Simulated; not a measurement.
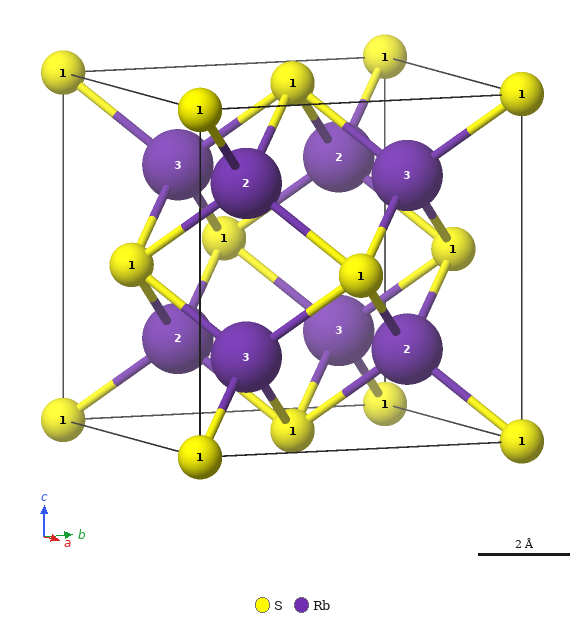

Fig. 1: The input geometry (ball-and-stick view of the cell 4 times as large as that of the calculation, set on its symmetry axes, seen slightly off an axis; atoms are numbered from 1 in the order of the input).

Single-point calculation of Rb2S

System: Rb2S (3 atoms in the cell).
Method: DFT, r2SCAN, plane waves, PAW.

The structure was built on a prototype by a generator. The geometry comes from this level: r2SCAN.

**Input**
```yaml
crystal:
  lattice:
    - [0.0, 3.8844790087, 3.8844790087]
    - [3.8844790087, 0.0, 3.8844790087]
    - [3.8844790087, 3.8844790087, 0.0]
  atoms:
    - { symbol: S, position: [0.0, 0.0, 0.0] }
    - { symbol: Rb, position: [0.25, 0.25, 0.25] }
    - { symbol: Rb, position: [0.75, 0.75, 0.75] }
kpoints:
  mp_grid: { grid: [4, 4, 4] }
hamiltonian:
  xc: r2scan
scf:
  occupations: { method: fixed }
  n_extra_bands: 4
  max_iter: 53
output:
  forces: true
  stress: true
  eigenvalues: true
total_charge: -1
```

Run on 4 CPU threads, shared host.

Run as:
```bash
dft run input.yaml --threads 4 --pin off --max-ram 3686MiB --backend cpu --events-out ev --progress --plain --runs-dir out
```

**Log**
```
Error: inconsistent input (scf.occupations.method, magnetization): a σ = 0 step fill (method: fixed, or a smearing width below the step floor) cannot realise an odd electron count (25) without a locked total moment — the per-k integer fill puts the same N_el/2 bands in each spin channel; set magnetization.spin_polarized: true with magnetization.spin_locking.lock_magnetization: hard and an odd magnetization.initial_magnetization (the unpaired electron then fills one channel), or use a smearing method with a finite width, such as fermi_dirac
```

**Outcome**

```json
{"quantity": "outcome", "value": "refused by the program"}
{"quantity": "space group (tolerance 0.01 Å)", "value": "Fm-3m (225)"}
```

Some settings of this run were drawn to be unusual or wrong. The program refused the input: “inconsistent input (scf.occupations.method, magnetization): a σ = 0 step fill (method: fixed, or a smearing width below the step floor) cannot realise an odd electron count (25) without a locked total moment — the per-k integer fill puts the same N_el/2 bands in each spin channel …”

Time and hardware: the run behind this (3 atoms in its input) lasted 0.12 s of wall time on 4 threads (processor not recorded). The program was a development build.
